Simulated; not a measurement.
System: Ag.

Method: a formula put on the sites of a structure type, uncorrected energy per atom over the elements' standard states (H N O F Cl as gases), plane-wave PAW DFT, cell and atoms relaxed at 0 K and 0 GPa, spin start parallel or as listed, metals to 4 meV/atom. Level: PBE, no spin polarisation.

wave cutoff 420 eV.

The names give the starting types; a cell can relax into another structure.

Predict the energy above the element's standard state of each starting structure type. The cases: omega type; black phosphorus type; diamond type.

The lowest is omega type, at 0.062 eV/atom; the next, black phosphorus type, is 0.053 eV/atom higher.

| starting structure type | energy above the element's standard state (eV/atom) | volume per atom (Å³) | final space group number |
| --- | --- | --- | --- |
| omega type | 0.062 | 18.24 | 191 |
| black phosphorus type | 0.115 | 18.82 | 69 |
| diamond type | 0.782 | 30.10 | 227 |

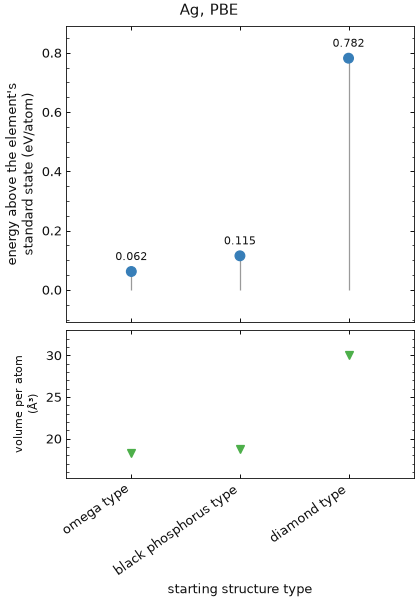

Time and hardware: 3 timed runs behind this (PBE cell relaxation; inputs of 2 to 3 atoms) took 5.6 s to 1.7 min of wall time each, on one thread (processor not recorded). The program was a development build.
